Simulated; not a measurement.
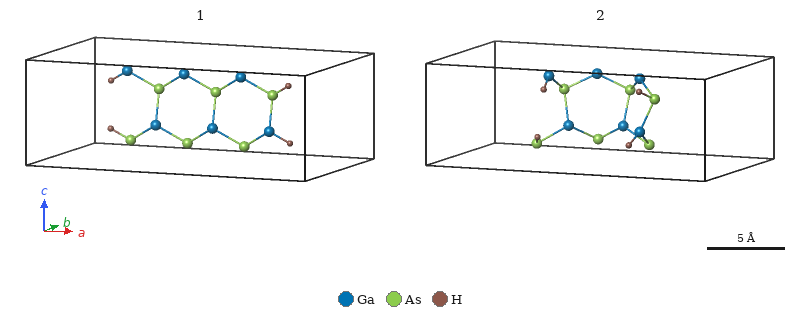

Two geometries of a wire of composition Ga3As3H2, drawn at one scale. One is the start of a relaxation, the other its converged end. Style: ball-and-stick. Shown: the cell of the calculation, with the vacuum cut short, slightly off an axis.

Computed with an electronic-structure code, DFT PBE, scalar-relativistic, plane waves, PAW. Set-up: plane-wave cutoff 420 eV; k-point mesh 1 × 1 × 5; occupations gaussian; smearing width 0.05 eV; no spin polarisation; cell relaxed at fixed a, b, alpha, beta, gamma; force threshold 0.02 eV/Å; at most 45 steps.

Question: Which geometry has the lower energy?

Answer: Structure 2 is the relaxed one. Case: armchair ribbon, 6 formula units a period, edges capped with H. The largest moves relative to the centre of the atoms, 4.14 Å, are those of H atoms. Largest moves by element: H 4.14 Å, As 2.13 Å, Ga 2.03 Å. Along the periodic axis the drawn cell goes c 7.004 → 6.760 Å (−3.5 %). Among the contacts that change: As–Ga 2.405 → 2.453 Å, As–Ga 2.405 → 2.430 Å, As–H 1.520 → 1.535 Å. Bond angles that change, for instance: Ga–As–H 114.4° → 93.4°, Ga–As–Ga 114.4° → 94.4°, Ga–As–Ga 114.4° → 96.5°. The energy falls by 1.333 eV per cell of the calculation in 28 accepted moves (30 points after the start). The largest force component goes from 0.41 to 0.0095 eV/Å. The line search rejected the trial step at point 22 of the run, counted from 0. The SCF was repeated once at an unchanged geometry on a basis and grid sized afresh for the cell, which shifted the energy by 3.3 meV per cell of the calculation at most.
